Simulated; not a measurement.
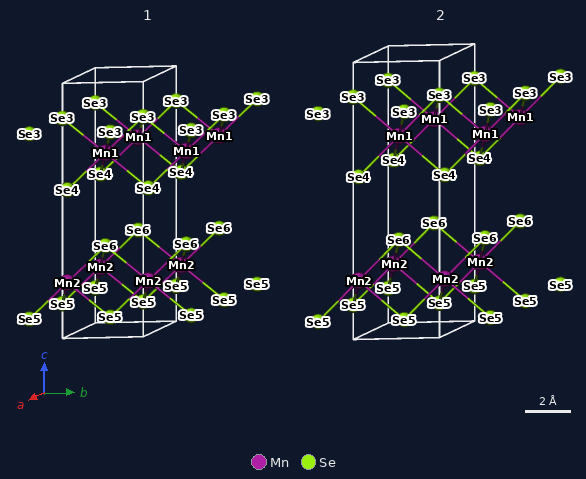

Two geometries of a crystal of MnSe₂ (a generated structure, set up in P-3m1) (coarse preliminary run), drawn at one scale. One is the start of a relaxation, the other its converged end. A ball-and-stick model of the cell of the calculation, repeated 2 × 2 × 1 with one cell outlined, seen slightly off an axis.

The calculation used an electronic-structure code, DFT PBE+D3(BJ), scalar-relativistic, plane waves, PAW. Settings: plane-wave cutoff 420 eV; k-point mesh 6 × 6 × 2; occupations gaussian; smearing width 0.1 eV; collinear spin; cell and atoms relaxed; force threshold 0.04 eV/Å; at most 70 steps.

**Which of the two is the end point?**

Structure 1 is the relaxed one. The largest moves relative to the cell, 0.15 Å, are those of Se3 and Se5. Se5 goes along +c. By element the largest moves are Se 0.15 Å, Mn 0.09 Å. The volume changes by −18.7 %, with a = b 3.865 → 3.631 Å (−6.1 %), c 12.637 → 11.640 Å (−7.9 %). Some distances before and after: Mn1–Se3 2.737 → 2.521 Å, Mn1–Se4 2.737 → 2.528 Å. Bond angles that change, for instance: Mn1–Se3–Mn1 89.8° → 92.1°, Se3–Mn1–Se3 89.8° → 92.1°, Se3–Mn1–Se4 90.2° → 88.0°. The space group stays P-3m1 (No. 164). Over 8 accepted moves (15 points after the start) the energy falls by 339 meV per atom. The largest force component goes from 1.6 to 0.013 eV/Å. Pressure: −11.92 GPa at the start and −0.14 GPa at the end. The line search rejected the trial steps at points 2, 3, 4, 6, 7, 11 of the run, counted from 0. The SCF was repeated once at an unchanged geometry on a basis and grid sized afresh for the cell, which shifted the energy by 0.7 meV per atom at most. Cost: 4.8 min on 1 thread of Arm Neoverse V2, on a shared host, peak memory 0.57 GiB.
